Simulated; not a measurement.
Band-structure calculation of AlRu

- system: AlRu (Pm-3m, 2 atoms in the cell)
- method: DFT PBEsol, scalar-relativistic, plane waves, PAW, no spin polarisation

The structure was made by a generator, so it may or may not be a known phase. Figures and captions count atoms from 1; the log counts them from 0 in places.

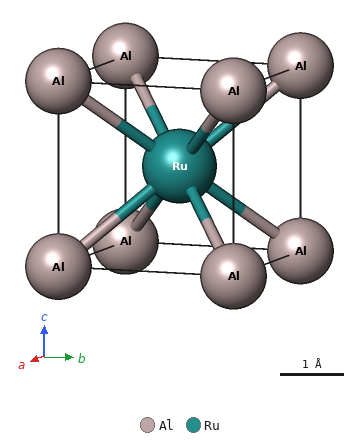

*The input geometry (ball-and-stick view of the cell of the calculation, seen slightly off an axis). An atom can appear more than once, as a periodic image.*

Near neighbours in the periodic cell (some may lie outside the picture): Al has 8 Ru at 2.60 Å; Ru has 8 Al at 2.60 Å.

### Summary

```json
{"quantity": "outcome", "value": "converged"}
{"quantity": "space group (tolerance 0.01 Å)", "value": "Pm-3m (221)"}
{"quantity": "electrons treated", "value": "19"}
{"quantity": "free energy", "value": "−6342.2983 eV"}
{"quantity": "Fermi energy", "value": "15.753 eV"}
{"quantity": "gap on the k-point mesh", "value": "none (metallic)"}
{"quantity": "pressure", "value": "−5.74 GPa"}
{"quantity": "largest force (length of the vector)", "value": "under 0.001 eV/Å"}
{"quantity": "hardware", "value": "1 thread of Intel Xeon @ 2.50GHz (Skylake/Cascade Lake), 189 GiB of memory available, shared host"}
{"quantity": "wall time", "value": "42 s"}
{"quantity": "peak memory", "value": "0.4 GiB"}
```

### Notes

The cell is under a tension of 5.7 GPa at this level, so it is not at its volume of zero pressure.

### Input file
```yaml
crystal:
  lattice:
    - [3.0036757127, 0.0, 0.0]
    - [0.0, 3.0036757127, 0.0]
    - [0.0, 0.0, 3.0036757127]
  atoms:
    - { symbol: Al, position: [0.0, 0.0, 0.0] }
    - { symbol: Ru, position: [0.5, 0.5, 0.5] }
basis:
  ecutwfc: 420
kpoints:
  mp_grid: { grid: [18, 18, 18] }
  band_path:
    path:
      - [[0.0, 0.0, 0.0], [0.0, 0.5, 0.0], [0.5, 0.5, 0.0], [0.0, 0.0, 0.0], [0.5, 0.5, 0.5], [0.0, 0.5, 0.0]]
      - [[0.5, 0.5, 0.5], [0.5, 0.5, 0.0]]
    npoints: 14
hamiltonian:
  xc: pbesol
scf:
  occupations: { method: gaussian, width: 0.1 }
  n_extra_bands: 6
output:
  forces: true
  stress: true
  eigenvalues: true
  populations: true
  dos: { projected: true, de: 0.02, nscf_kmesh: { grid: [22, 22, 22] } }
  bader: true
  write_density: true
  write_potential: true
  elf: true
  volumetric_format: npy
```

Command:
```bash
dft run input.yaml --threads 1 --pin off --max-ram 2560MiB --backend cpu --events-out ev --progress --plain --runs-dir out
```

### Output
```
scf.n_extra_bands = 6 over 10 filled bands (N_el = 19.0): the run solves 16 bands
Engine: dft, x86_64-unknown-linux-gnu
Pseudopotentials: kind: paw
Pseudopotential: Al, paw, valence charge 3, recommended cutoff 420 eV (normal), Al.paw
Pseudopotential: Ru, paw, valence charge 16, recommended cutoff 420 eV (normal), Ru.paw
Functional definition: PBEsol
  exchange = pbesol_x
  correlation = pbesol_c
Crystal: 2 atoms, lattice volume = 27.099 Å³
Basis set: ecut = 420 eV, 515 PW (Γ), exchange–correlation on 48×48×48 points (8 copies of the dense FFT grid, shifted against one another)
Bands: 16, of which v1, the nominal top of the filled ones, is band 10 counted from 1 (9 counted from 0)
Symmetry: 48 space group operations
Space group: Pm-3m (ITA 221), of the structure as read, at distance tolerance 3.0e-5 Å
k-points: 220 of 5832
Non-local potential: Al, projectors of the file, l = 0: 2, l = 1: 2, l = 2: 1
Non-local potential: Ru, projectors of the file, l = 0: 3, l = 1: 2, l = 2: 2, l = 3: 1
PAW form: soft (Blöchl's): semilocal exchange-correlation on the pseudo side does not see the compensation charge
PAW frozen core: Al, regenerated for the run's functional, and the local potential with it (the file was generated under x = pbe(κ = 0.804, μ = 0.2195149727645171), c = pbe(β = 0.06672455060314922))
PAW frozen core: Ru, regenerated for the run's functional, and the local potential with it (the file was generated under x = pbe(κ = 0.804, μ = 0.2195149727645171), c = pbe(β = 0.06672455060314922))
PAW one-centre angular grid: Al, 110 points (default); XC on 64 Gauss nodes
PAW one-centre angular grid: Ru, 590 points (default); XC on 64 Gauss nodes
Initial density: superposition of atomic densities (neutral atoms: chi_scale 0, normalization atom), corrected by the library's trained network
Initial wavefunctions: pseudopotential atomic-orbital guess
Functional: x = pbesol(κ = 0.804, μ = 0.12345679012345678), c = pbesol(β = 0.046)
SCF iter   1: F=—  HF=-6342.304300 eV  |F-HF|=—  |Δ(HF+E_count)|=         —  Δρ=9.23e-3  dr2=2.68e-2  ethr=1.77e-3  ⟨swp⟩=5.0  Hψ=19133  notcnv=0  defer=82
preconditioner: auto → none  [metal: Δε(μ)=0.015 eV  Ē_g=10.875 eV  σ=0.100 eV  W_gap=0.09  n_scr=6 (ndim 8)  ℏωp=23.7 eV  f_vac=0.000  D(μ)=1.45/eV (n_scr^D=18)  sad-step TF]
SCF iter   2: F=—  HF=-6342.300532 eV  |F-HF|=—  |Δ(HF+E_count)|=   3.77e-3  Δρ=5.35e-3  dr2=1.01e-2  ethr=1.41e-4  ⟨swp⟩=1.1  Hψ=5298  notcnv=0  defer=87
SCF iter   3: F=—  HF=-6342.298330 eV  |F-HF|=—  |Δ(HF+E_count)|=   2.20e-3  Δρ=6.67e-4  dr2=1.27e-4  ethr=5.33e-5  ⟨swp⟩=2.2  Hψ=4561  notcnv=0  defer=87
SCF iter   4: F=—  HF=-6342.298310 eV  |F-HF|=—  |Δ(HF+E_count)|=   2.03e-5  Δρ=1.38e-4  dr2=3.82e-6  ethr=6.69e-7  ⟨swp⟩=2.0  Hψ=4401  notcnv=0  defer=87
SCF iter   5: F=—  HF=-6342.298295 eV  |F-HF|=—  |Δ(HF+E_count)|=   1.47e-5  Δρ=9.97e-6  dr2=1.52e-8  ethr=2.01e-8  ⟨swp⟩=2.5  Hψ=4956  notcnv=0  defer=87
SCF iter   6: F=-6342.298295 eV  HF=-6342.298295 eV  |F-HF|=6.73e-11  |Δ(HF+E_count)|=   1.13e-9  Δρ=1.05e-6  dr2=1.06e-10  ethr=8.02e-11  ⟨swp⟩=7.9  Hψ=19574  notcnv=0
SCF 1 converged in 6 iterations: F = -6342.298295 eV  dr2 = 1.06e-10
  greatest PAW one-centre occupation: 0.999 electrons in one spin orbital (limit 2), on the Ru atom at site 1 (counted from 0), in its partial waves of l = 0
NSCF: frozen V_eff on 86 k-points
NSCF: frozen V_eff on 364 k-points
SCF converged after 6 iterations
Free energy (F): -6342.298295 eV
Harris-Foulkes:  -6342.298295 eV  (|F-HF|=6.73e-11)
Internal energy: -6342.290879 eV  (E = F + TS)
E sigma→0 (E₀):  -6342.294587 eV
Entropy (-TS):   -0.007416 eV (-3.708 meV/atom)
Fermi energy:    15.752823 eV
--- Per-component energies (eV) ---
  E_band       = -125.867637
  E_kinetic    = 542.307394
  E_local      = -1810.419349  (includes V_loc(G=0)·N_el)
  E_nonlocal   = 356.426733
  E_hartree    = 641.596560
  E_xc         = -230.399433
  E_vxc        = -269.818888  (∫ρ·V_xc dr)
  E_paw        = -3855.271070  (= ΣΔE_a)
  E_vpaw       = -227.556133  (= ΣTr[D̂ρ^β])
  E_aug_tail   = -0.000186  (compensation charges beyond the density's cutoff)
  E_ewald      = -1986.803962
  E_core_change = 0.272435  (= ΣΔE_core)
  E_smearing   = -0.007416  (= −TS)
  E_closure    = 0.000000  (closes the sum)
  Σ components = -6342.298295   (vs F -6342.298295, Δ=0.00e0)
--- Forces (eV/Å), atoms counted from 1 ---
  atom   1  Al    -0.00000000     0.00000000    -0.00000000
  atom   2  Ru     0.00000000    -0.00000000     0.00000000
  max |Σ_I F_I| component: 3.04e-29 eV/Å
--- Stress (GPa, compression-positive) ---
       -5.741714       0.000000       0.000000
        0.000000      -5.741714       0.000000
        0.000000       0.000000      -5.741714
  P = ⅓ Tr σ = -5.7417 GPa (-57.417 kbar)
--- Band table (eV; the first three rows and the last of 220) ---
  k-point 0: bands = ["-55.9666", "-25.9380", "-25.9380", "-25.9380", "6.1556", "12.2288", "12.2288", "15.9388", "15.9388", "15.9388", "21.7635", "21.7635", "21.7635", "26.6403", "26.6403", "30.5969"]
  k-point 1: bands = ["-55.9661", "-25.9441", "-25.9374", "-25.9374", "6.2143", "12.2494", "12.2497", "15.8639", "15.8639", "15.9461", "21.4600", "21.8831", "21.8831", "26.5074", "26.8846", "30.7817"]
  k-point 2: bands = ["-55.9648", "-25.9618", "-25.9360", "-25.9360", "6.3888", "12.3023", "12.3095", "15.6611", "15.6611", "15.9670", "20.7422", "22.2199", "22.2199", "26.1418", "27.4007", "31.3621"]
  k-point 219: bands = ["-55.9227", "-26.0924", "-26.0924", "-26.0924", "11.1939", "11.1939", "11.1939", "17.3435", "17.3435", "18.2804", "19.8257", "19.8257", "19.8257", "24.2106", "24.2106", "24.2106"]
--- Löwdin populations: 2 sites ---
  site symbol       q [e]
     0     Al      2.8859
     1     Ru     16.0170
  spilling = 0.005106 (of n_electrons = 19.000000)
--- Bader charges: 2 sites ---
  site symbol  charge [e]  shift [e]
     0     Al      1.8959     0.0007
     1     Ru     -1.8959     0.0007
  estimated error of the sums over rays = 3.5e-4 e
```

### File bader_charges.tsv
```
# site	symbol	x_ang	y_ang	z_ang	partial_charge_e	electrons	volume_ang3	relative_density_drop	shared_charge_e	partial_wave_shift_e
# quadrature_error_electrons = 3.5e-4
0	Al	0.0000	0.0000	0.0000	1.89595	11.10405	5.64	-	1.89595	0.00066
1	Ru	1.5018	1.5018	1.5018	-1.89595	45.89595	21.46	-	-1.89595	0.00066
```

### File populations.tsv
```
# site	symbol	l	j	q
# orbitals = lowdin
# n_electrons = 19.000000
# spilling = 0.005106
0	Al	0_3S	-	0.791184
0	Al	1_3P	-	2.094756
1	Ru	0_4S	-	1.913639
1	Ru	0_5S	-	0.505927
1	Ru	1_4P	-	5.980504
1	Ru	2_4D	-	7.616974
```

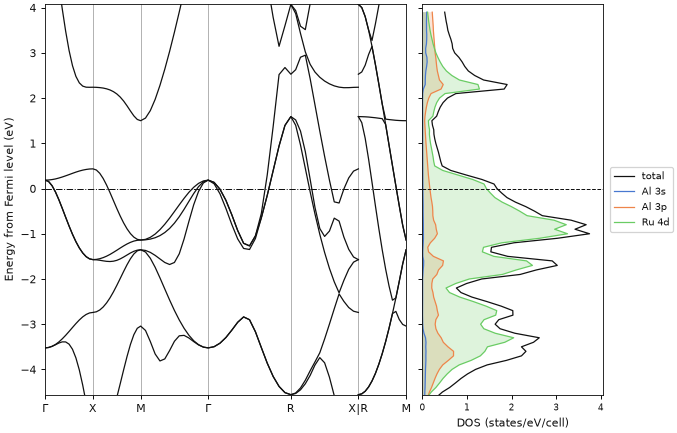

*Band structure along Γ–X–M–Γ–R–X|R–M and density of states (projected on Löwdin-orthogonalised atomic shells), with energies from the Fermi level.*

Bands cross the Fermi level: a metal at this level of theory.

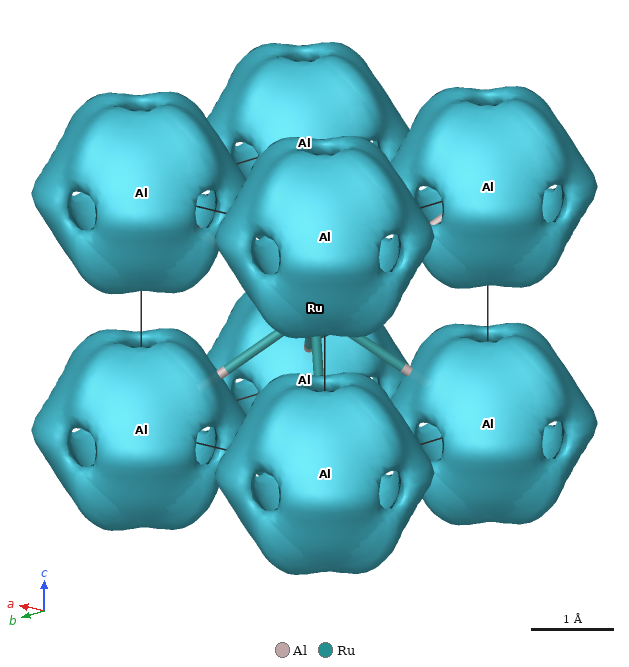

*Isosurface of the electron localisation function at 0.45 (cyan), seen at an oblique angle. Core shells and regions of very low density are left out. Sticks mark near contacts. The outline is the cell set on symmetry axes.*

Along the contacts the grid gives the following. Al–Ru (2.60 Å): the ELF is about 0.40 at the midpoint; no localised pair between them. The plotted fields are those of the smooth pseudo-waves, so they aren't physical inside the PAW spheres.

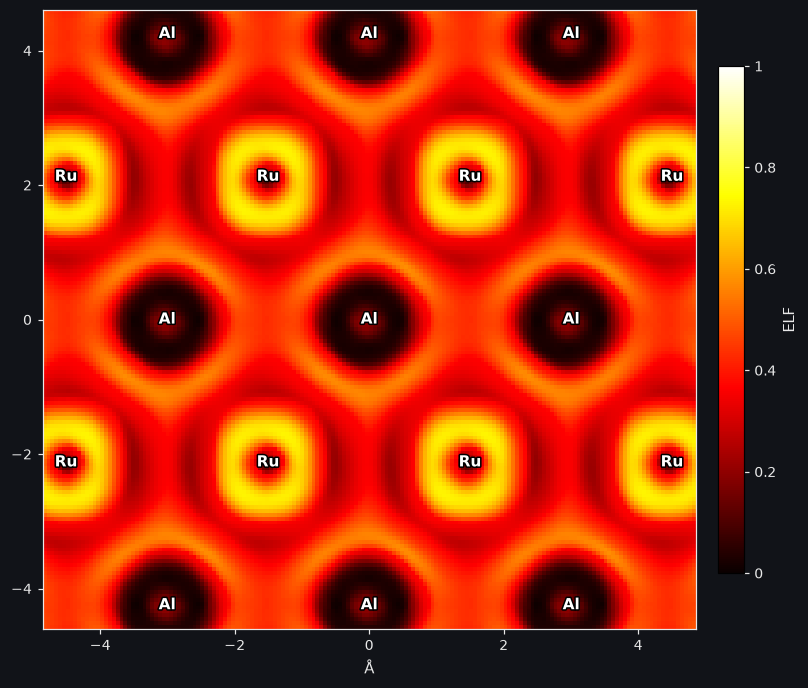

*Electron localisation function on the (101̄) plane of the conventional cell.*

The section cuts through Al and Ru sites. Al–Ru (2.60 Å): the ELF is about 0.40 at the midpoint; no shared electron pair. The strong features right at Ru lie inside the PAW spheres (semicore, d or f shells) and say nothing about bonding.

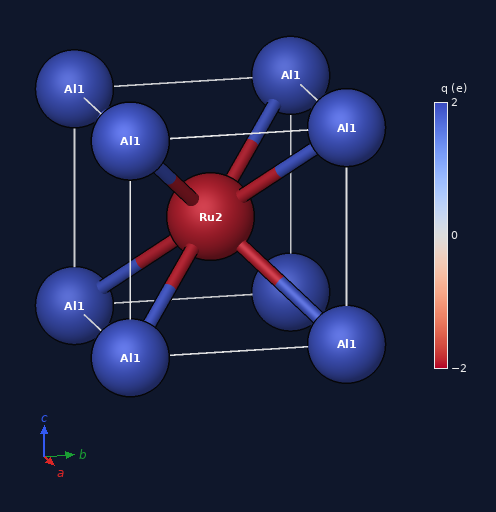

*Bader charges, as the colour of each atom (ball-and-stick view of the cell of the calculation, seen slightly off an axis; atoms are numbered from 1 in the order of the input).*

By element: Al +1.90 and Ru −1.90 e.
